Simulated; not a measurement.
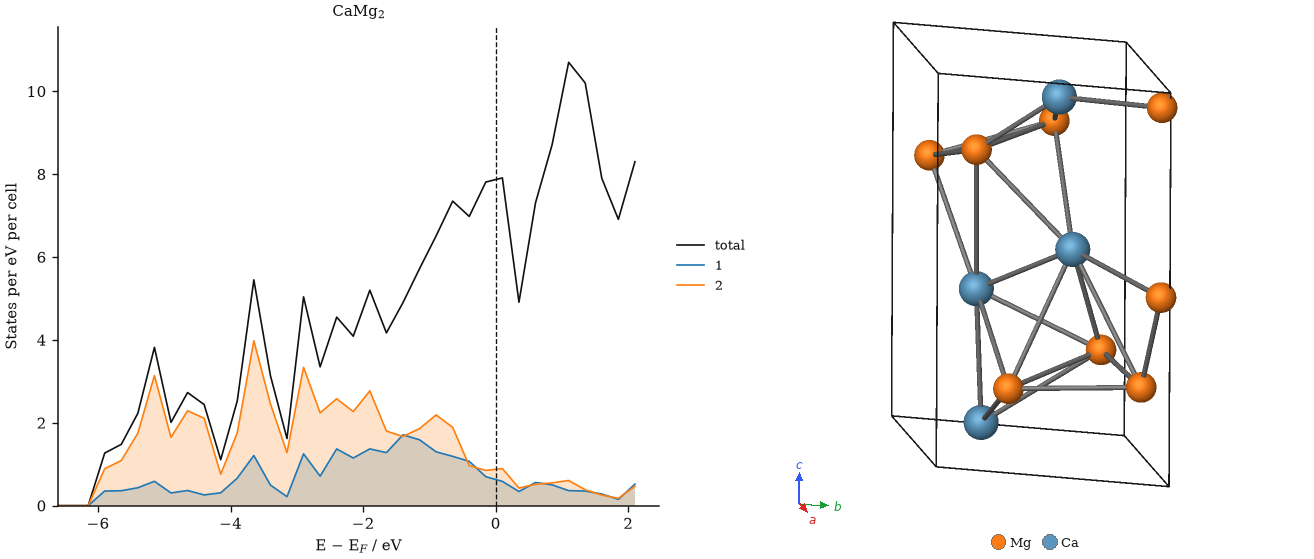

Density of states, beside the structure. Energies are counted from the Fermi level. The partial curves are projected on Löwdin-orthogonalised atomic shells; they sum to less than the total at higher energies, where shells without a projector contribute.

Structure: CaMg2, space group P1 (No. 1), 12 atoms in the cell.

DFT with r2SCAN, PAW plane waves, no spin polarisation, 4×4×2 k mesh, 500 eV cutoff.

Q: The numbered curves are projections. Which is which? The candidates: Ca 4s, Mg 3s.

A: 1 is Ca 4s; 2 is Mg 3s.

Q: Metal or insulator, and how many states lie at the Fermi level?

A: It is a metal. The density of states at the Fermi level is about 7.9 per eV and cell (mean within 0.25 eV), or 0.65 per atom.

The structure was built from a prototype or by substitution, so it need not be a known phase. The atoms aren't at rest in this cell (largest force 3.7 eV/Å), so the relaxed material can differ.

Run time: the run behind this (12 atoms in its input) took 1.8 min (wall time) on one thread (processor not recorded). The program was a development build.
